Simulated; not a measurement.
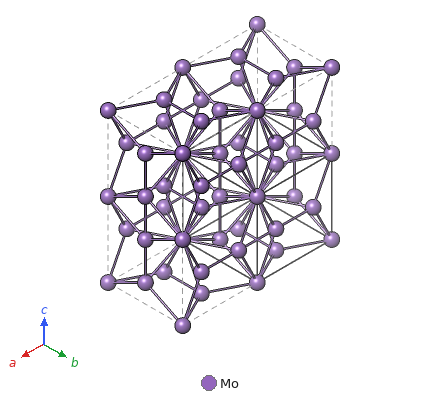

The structure, seen along [111]; the drawing may span several cells.

Given this structure, coordinates from a relaxation with the program, DFT, BLYP, plane waves (420 eV) with PAW, scalar-relativistic; the starting structure was generated, so it need not be a known form of this composition, written in its standard cell:

```cif
data_structure
_symmetry_space_group_name_H-M 'Pm-3n'
_symmetry_Int_Tables_number 223
_cell_length_a 5.1069
_cell_length_b 5.1069
_cell_length_c 5.1069
_cell_angle_alpha 90.000
_cell_angle_beta 90.000
_cell_angle_gamma 90.000
_cell_volume 133.19
loop_
_atom_site_label
_atom_site_type_symbol
_atom_site_symmetry_multiplicity
_atom_site_Wyckoff_symbol
_atom_site_fract_x
_atom_site_fract_y
_atom_site_fract_z
_atom_site_occupancy
Mo1 Mo 2 a 0.00000 0.00000 0.00000 1
Mo2 Mo 6 c 0.25000 0.00000 0.50000 1
```

What does the kinematic electron diffraction pattern along [111] look like at 200 kV (B = 1 Å²)?

The spots form a hexagonal net with both shortest vectors at d = 3.61 Å, 60.0° apart. They are -1 1 0 (itself too weak to see) and -1 0 1 (itself too weak to see). The pattern has symmetry 6mm. Reflections such as 0 1 -1, 1 -1 0, 1 0 -1 are allowed by the space group alone, but for these atoms absent or too weak to see.

Strongest reflections with d > 1.11 Å, one of each family (|F|² from tabulated Gaussian fits of the electron scattering factors, times a small damping for the curvature of the Ewald sphere):

| hkl | d (Å) | I (strongest = 100) |
| --- | --- | --- |
| 2 -1 -1 | 2.085 | 100 |
| 3 -1 -2 | 1.365 | 35 |

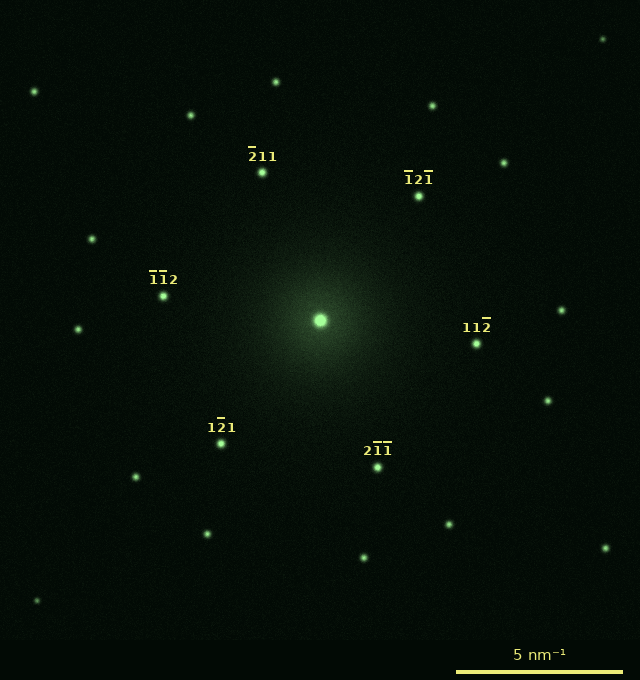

Calculated pattern, seen from the source side with [111] pointing towards the source.

Timing: the BLYP relaxation behind this (8 atoms in its input) took 7.5 s of wall time on 4 threads of Arm Neoverse V2, with a peak memory of 0.52 GiB. Command: `dft run input.yaml --threads 4 --pin off --max-ram 8192MiB --backend cpu --events-out ev --progress --plain --runs-dir out`. The host was shared, and the program was a development build.
